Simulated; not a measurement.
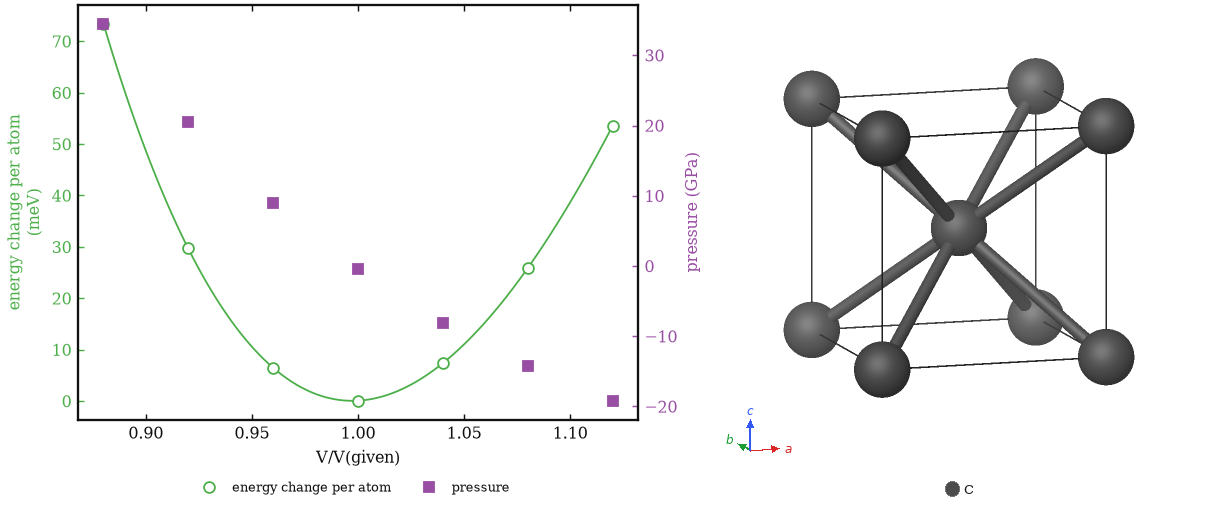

Caption: Energy change per atom and pressure against V/V(given) for C, space group Im-3m (No. 229). The conventional cell is drawn beside the plot.

V(given) is 6.44 Å³/atom.

A third-order Birch–Murnaghan fit gives V0 = 6.42 Å³/atom, B0 = 215 GPa and B′ = 4.0. The energy change per atom is 73.42 meV at V/V(given) 0.88 and 53.52 meV at 1.12; the lowest computed point is at V/V(given) 1.00 (0.00 meV), in a single well. The pressure falls from 34.51 GPa at V/V(given) 0.88 to −19.23 GPa at 1.12, and changes sign near 1.00.

Calculation: plane-wave DFT, scalar-relativistic PAW made under PBE with cores redone for the functional, no dispersion; the given relaxed cell is scaled uniformly, energy at zero smearing counts from the unscaled cell, pressure at the given Fermi-Dirac smearing is positive in compression. Level: PBEsol, no spin polarisation.

- wave cutoff: 420 eV
- smearing width: 0.1 eV
- k mesh: 21×21×21

Cell as given: a = 2.030 Å, b = 2.030 Å, c = 2.030 Å, α = 109.47°, β = 109.47°, γ = 109.47°; 1 atom.

Timing: 7 timed runs behind this (PBEsol equation of state) took 0.69 to 0.96 s of wall time each (median 0.92 s), on 2 threads (processor not recorded). The program was a development build.
